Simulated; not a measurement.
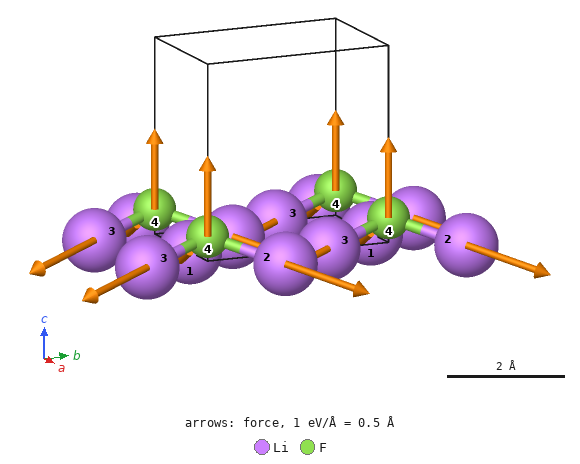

Starting geometry of a crystal of Li3F (built on the random type) (coarse preliminary run) with the computed forces as orange arrows. A ball-and-stick model of the cell of the calculation, seen slightly off an axis.

Case: random cell with space group P31m (No. 157).

These are results of DFT PBE, scalar-relativistic, plane waves, PAW, not measurements. Settings: plane-wave cutoff 420 eV; k-point mesh 6 × 6 × 6; occupations gaussian; smearing width 0.1 eV; no spin polarisation; cell and atoms relaxed; force threshold 0.04 eV/Å; at most 70 steps.

> What follows when this structure is relaxed?

It isn't relaxed: the largest force vector, on Li atoms, is 3.18 eV/Å. The final displacements have little in common with the starting forces (cosine between the two patterns 0.18). After 14 accepted moves (17 points after the start) the energy has fallen by 756 meV per atom. The largest force component goes from 3 to 0.0089 eV/Å. Pressure: 27.29 GPa at the start and 0.12 GPa at the end. The line search rejected the trial step at point 14 of the run, counted from 0. At 2 points the geometry stayed and the basis and grid were re-selected for the new cell (energy shift of 34.4 meV per atom at most each time). The atom that moves furthest relative to the cell is F4 (0.75 Å along +c). By element the largest moves are F 0.75 Å, Li 0.31 Å. Cell: a = b 4.204 → 5.158 Å (+22.7 %), c 3.398 → 2.650 Å (−22.0 %). Volume +17.4 %. Some distances before and after: Li1–F4 3.287 → 2.021 Å, Li1–Li2 2.427 → 3.158 Å, Li1–F4 (another image) 1.464 → 2.021 Å, Li1–Li2 (another image) 2.427 → 2.643 Å. New near contacts form: Li1–F4 (3.29 → 2.02 Å), Li2–F4 (3.29 → 2.02 Å), Li3–F4 (3.29 → 2.02 Å). Bond angles that change, for instance: Li1–F4–Li2 111.9° → 81.7°. The space group (tolerance 0.01 Å) goes from P31m (No. 157) to P-62m (No. 189). Cost: 45 s on 1 thread of Arm Neoverse V2, on a shared host, peak memory 0.32 GiB.
